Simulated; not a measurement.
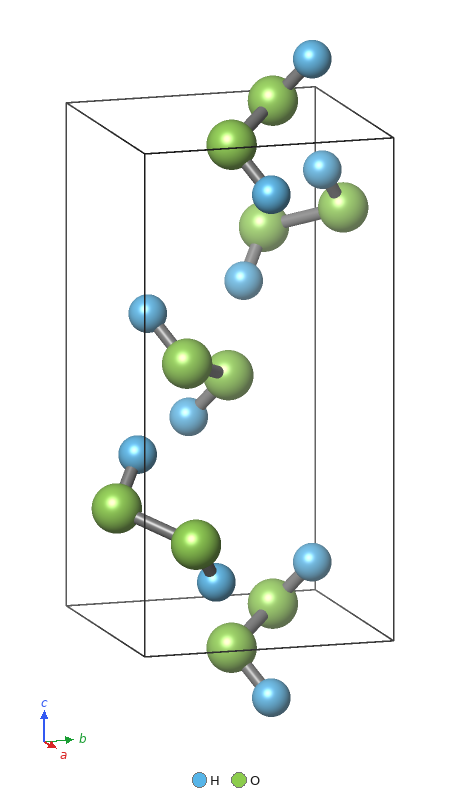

Crystal structure, ball-and-stick style, seen slightly off an axis. The edges of the conventional unit cell are marked. Finite groups of bonded atoms are drawn whole.

The bonds drawn are H–O up to 1.27 Å, O–O up to 1.53 Å (cut-off distances).

The composition is HO.

### Give the coordination environment of O.

Each O has one H and one O in a bent arrangement.

### What are the neighbours of H?

One O.

### How do the bonded atoms link up through the crystal?

The bonds build separate H2O2 groups.

Its origin is a structure as deposited in the Crystallography Open Database. Earlier steps of the study may have refined or changed the cell and positions. It went into a calculation with the program.

Run time: the run behind this (16 atoms in its input) took 54 s of wall time on one thread of Arm Neoverse V2. The host was shared, and the program was a development build.
